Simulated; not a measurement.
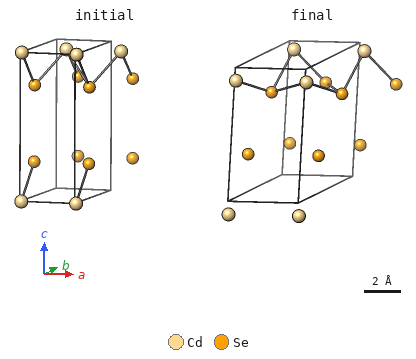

The structure of solid CdSe$_{2}$ (built on the MoS2-187 type type) before (left) and after (right) a relaxation, at one scale.

A ball-and-stick model of the cell of the calculation, reduced to other axes, repeated 2 × 1 × 1 with one cell outlined, seen slightly off an axis. Lengths and directions refer to the drawn axes.

Case: shaken.

Level of theory: DFT, PBEsol, plane waves, PAW.

Input
```yaml
crystal:
  lattice:
    - [6.5413799674, 0.051692636, 0.011446453]
    - [-1.6129614239, 2.8312333927, 0.0185832058]
    - [0.0146934051, 0.0635730833, 8.3945800879]
  atoms:
    - { symbol: Cd, position: [-0.0138387004, -0.0319426314, 0.0023019711] }
    - { symbol: Se, position: [0.1737987855, 0.664322877, 0.2279516741] }
    - { symbol: Se, position: [0.1466173855, 0.6522954495, 0.7650885335] }
    - { symbol: Cd, position: [0.5115440637, -0.0056472018, 0.0156247244] }
    - { symbol: Se, position: [0.6627219617, 0.6215895513, 0.2491307312] }
    - { symbol: Se, position: [0.6486842934, 0.6223669393, 0.764665739] }
kpoints:
  mp_grid: { grid: [6, 6, 2] }
hamiltonian:
  xc: pbesol
scf:
  occupations: { method: fermi_dirac, width: 0.05 }
relax:
  f_tol: 0.01
  cell: {}
  max_steps: 120
```

Command:
```bash
dft run input.yaml --threads 2 --pin off --max-ram 2211MiB --backend cpu --events-out ev --progress --plain --runs-dir out
```

Question: What changed between the two?

Answer: After 38 accepted moves (44 points after the start) the energy has fallen by 316 meV per atom. Largest force component: 0.73 eV/Å at the start, 0.0042 eV/Å at the end. The pressure goes from 2.61 to 0.01 GPa. The line search rejected the trial steps at points 17, 27, 28, 38 of the run, counted from 0. At 2 points the geometry stayed and the basis and grid were re-selected for the new cell (energy shift of 17.0 meV per atom at most each time). The largest move relative to the cell is that of Se3, 1.23 Å roughly along −a. Largest moves by element: Se 1.23 Å, Cd 0.74 Å. The drawn cell changes as follows: a 3.259 → 4.009 Å (+23.0 %), b 5.710 → 5.765 Å (+1.0 %), c 8.395 → 7.487 Å (−10.8 %), α 89.4° → 71.8°, β 89.3° → 88.6°, γ 89.3° → 69.1°; the volume changes by −2.1 %. Near-neighbour distances that change, for instance: Cd1–Se3 2.764 → 4.372 Å, Se3–Se6 3.347 → 4.892 Å, Cd1–Se5 4.216 → 3.075 Å, Cd4–Se5 2.725 → 3.761 Å. New near contacts form: Cd1–Se5 (4.22 → 3.08 Å), Se3–Se6 (3.21 → 2.40 Å). Near contacts open: Cd1–Se3 (2.76 → 4.37 Å), Cd1–Se6 (2.79 → 3.77 Å), Cd4–Se5 (2.73 → 3.76 Å). Among the angles between lasting bonds that change: Se2–Cd1–Se5 76.3° → 128.3°, Se2–Cd4–Se6 135.9° → 99.7°, Se3–Cd1–Se5 139.6° → 107.5°. The space group stays P1 (No. 1). Cost: 14 min on 2 threads of Intel(R) Xeon(R) Processor @ 2.70GHz, on a shared host, peak memory 0.63 GiB.

Limits of the set-up: the k-point mesh may be coarse for a cell with partly filled bands; without a dispersion correction the spacing of layers or molecules that only dispersion holds together is unreliable.
